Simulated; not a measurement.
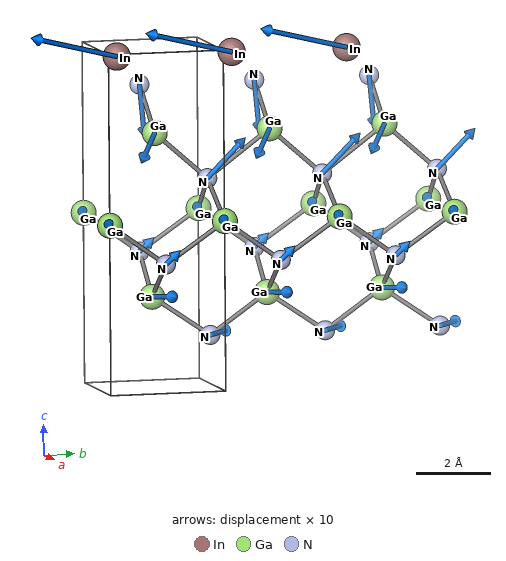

This is a relaxation of crystalline InGa$_{3}$N$_{4}$ (a generated structure, set up in P1) (coarse preliminary run). The starting structure is drawn; blue arrows show the displacements (the part carried along by the change of the cell is left out), magnified 10 times.

A ball-and-stick model of the cell of the calculation, repeated 1 × 3 × 1 with one cell outlined, seen slightly off an axis.

Computed with DFT PBE, scalar-relativistic, plane waves, PAW. Set-up: plane-wave cutoff 420 eV; k-point mesh 4 × 4 × 2; occupations gaussian; smearing width 0.1 eV; no spin polarisation; cell and atoms relaxed; force threshold 0.025 eV/Å; at most 60 steps.

Atoms of which element are displaced furthest, and by how much?

Answer. Indium: up to 0.29 Å, against 0.17 Å for gallium.

What happened in the run?

Answer. After 4 accepted moves (5 points after the start) the energy has fallen by 271 meV per atom. The largest force component goes from 7.8 to 0.0047 eV/Å. The pressure goes from 10.33 to 0.10 GPa. The SCF was repeated once at an unchanged geometry on a basis and grid sized afresh for the cell, which shifted the energy by 1.2 meV per atom at most. The In atom moves most relative to the cell: 0.29 Å roughly along [1 −3 0]. Largest moves by element: In 0.29 Å, Ga 0.17 Å, N 0.16 Å. The volume changes by +2.1 %, with a 3.326 → 3.299 Å (−0.8 %), b 3.214 → 3.297 Å (+2.6 %), c 9.342 → 9.364 Å (+0.2 %), α 89.1° → 90.0°, β 92.0° → 90.0°. Near-neighbour distances that change, for instance: In–N 1.758 → 2.152 Å, Ga–N 2.190 → 1.985 Å, In–N 2.328 → 2.152 Å, Ga–N 2.074 → 1.978 Å. Bond angles that change, for instance: In–N–Ga 127.8° → 110.8°, N–In–N 98.3° → 114.4°, N–In–N 129.3° → 114.4°. The space group (tolerance 0.01 Å) goes from P1 (No. 1) to P-4m2 (No. 115). Cost: 7.4 s on 4 threads of Intel(R) Xeon(R) 6975P-C (Granite Rapids) (shared host), peak memory 0.49 GiB.
